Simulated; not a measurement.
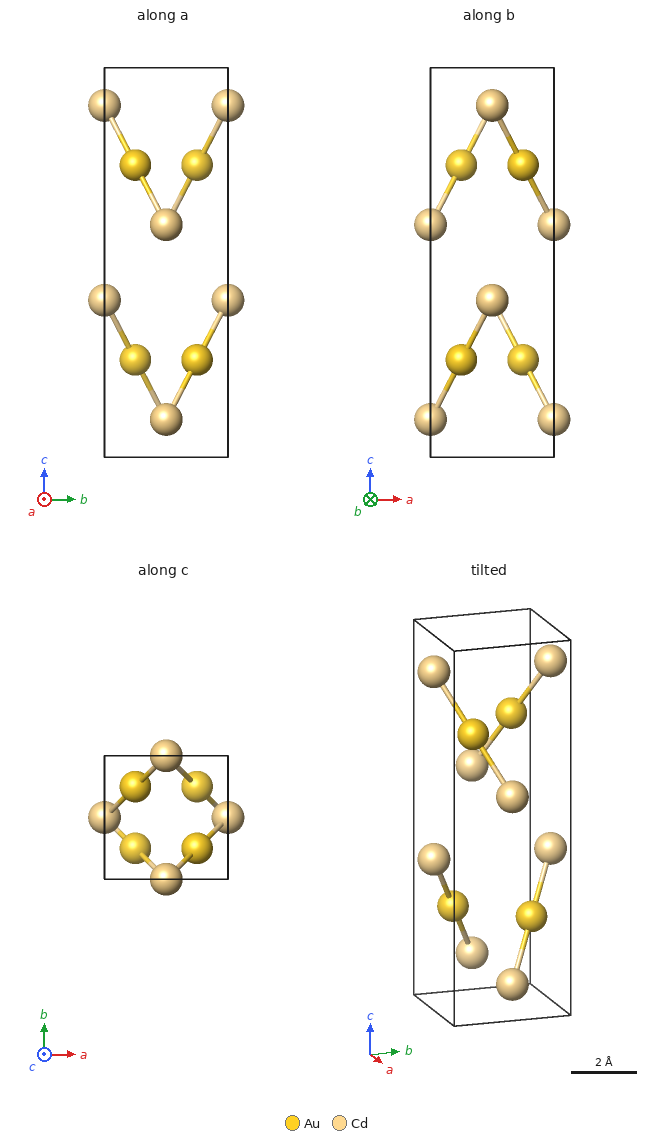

The crystal in a ball-and-stick representation, seen along the a axis, along the b axis, along the c axis and slightly off an axis. The edges of the conventional unit cell are marked.

Lattice parameters: a = 3.805 Å, b = 3.805 Å, c = 12.010 Å, α = 90.00°, β = 90.00°, γ = 90.00°.

Give the structure in the form of a table of Wyckoff sites, with free fractional coordinates to two decimals.

Answer. Space group P4_2/ncm:1 (No. 138).
```json
{"atom": "Au", "site": "4c", "x": "0.25", "y": "0.75", "z": "0.75"}
{"atom": "Cd", "site": "4e", "x": "0.50", "y": "0.00", "z": "0.90"}
```

Where the cell comes from: a generated cell, made by putting these elements into a known structure type (the compound may or may not exist in this form). No relaxation was applied. It was run through an electronic-structure code as a DFT input.

At this level of theory the cell isn't at rest (compressed, at 38 GPa and force components up to 10.6 eV/Å), so its distances can differ from those at equilibrium, the more so the softer the solid.

The run behind this (8 atoms in its input) needed 2.4 min (wall time) on one thread (processor not recorded). The program was a development build.
